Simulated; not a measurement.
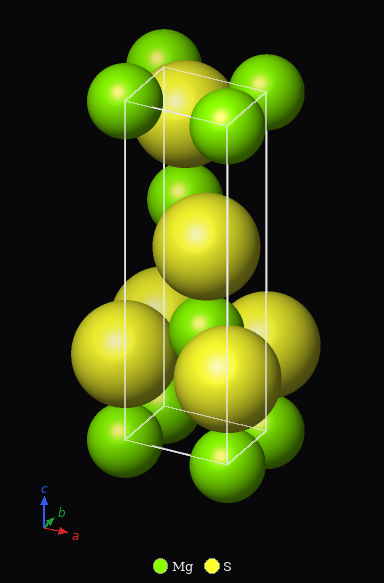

This space-filling model is shown slightly off an axis. The lines enclose the conventional unit cell; boundary atoms appear with their images.

MgS, space group R3m (No. 160), a = 4.064 Å, b = 4.064 Å, c = 9.695 Å, α = 90.00°, β = 90.00°, γ = 120.00°. Its origin is a structure type filled with these elements by a generator (whether the compound takes this form wasn't checked). The cell was then strained or its atoms displaced on purpose. It went into a calculation with the program.

This one geometry was computed with an electronic-structure code (DFT, plane waves, PAW) at three levels of theory: PBE, r2SCAN and HSE06. It was relaxed with r2SCAN and then strained.

**How does the band gap change with the level of theory?**

PBE: a gap of 3.27 eV, direct; r2SCAN: a gap of 3.93 eV, direct; HSE06: a gap of 4.32 eV, direct.

**Collect the results in a table.**

| level | cutoff (eV) | k-mesh of the run's cell | gap (eV) | pressure (GPa) |
| --- | --- | --- | --- | --- |
| PBE | 420 | 8×8×8 | 3.27 | 0.0 |
| r2SCAN | 500 | 8×8×8 | 3.93 | -1.1 |
| HSE06 | 420 | 6×6×6 | 4.32 | -1.0 |

Gaps are taken on the k-mesh, the band path or extra points of each run.

Wall-clock times with 2 atoms in the input: PBE single point, 3.5 s; r2SCAN single point, 10 s; HSE06 single point, 70 s. They ran on 2 threads (processor not recorded). Launch command: `dft run input.yaml --threads 2 --pin off --max-ram 2211MiB --backend cpu --events-out ev --progress --plain --runs-dir out`. Each time covers all that its run computed. The program was a development build.
